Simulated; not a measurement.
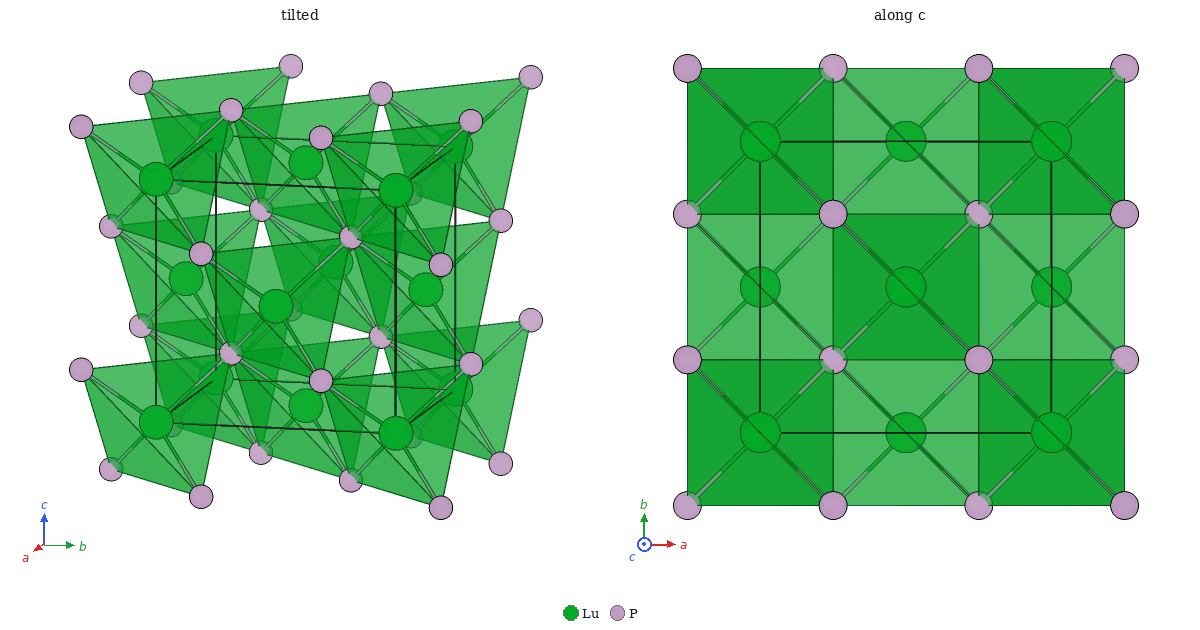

Polyhedral drawing of the structure, looking slightly off an axis and along the c axis. The lines enclose the conventional unit cell; boundary atoms appear with their images. Some neighbours outside the box are added.

LuP, zinc blende (sphalerite type), space group F-43m (No. 216), a = 6.501 Å, b = 6.501 Å, c = 6.501 Å, α = 90.00°, β = 90.00°, γ = 90.00°. The structure was taken from a structure type filled with these elements by a generator (whether the compound takes this form wasn't checked). The cell was then strained or its atoms displaced on purpose. It was the input of a calculation with the program.

This one geometry was computed with an electronic-structure code (DFT, plane waves, PAW) at three levels of theory: PBE, r2SCAN and HSE06. It was relaxed with r2SCAN and then strained.

Question: How does the band gap change with the level of theory?

Answer: PBE: a gap of 1.87 eV, direct; r2SCAN: a gap of 2.16 eV, direct; HSE06: a gap of 2.62 eV, direct.

Question: Collect the results in a table.

Answer:
| level | cutoff (eV) | k-mesh of the run's cell | gap (eV) | pressure (GPa) |
| --- | --- | --- | --- | --- |
| PBE | 420 | 8×8×8 | 1.87 | -7.0 |
| r2SCAN | 500 | 8×8×8 | 2.16 | -7.9 |
| HSE06 | 420 | 6×6×6 | 2.62 | -7.2 |

Gaps are taken on the k-mesh, the band path or extra points of each run.

Wall times with 2 atoms in the input: PBE single point, 3.4 s; r2SCAN single point, 6.6 s; HSE06 single point, 96 s. They ran on 4 threads of Arm Neoverse N1. Launch command: `dft run input.yaml --threads 4 --pin off --max-ram 3686MiB --backend cpu --events-out ev --progress --plain --runs-dir out`. Each time covers all that its run computed. The hosts were shared, so the times are rough. The program was a development build.
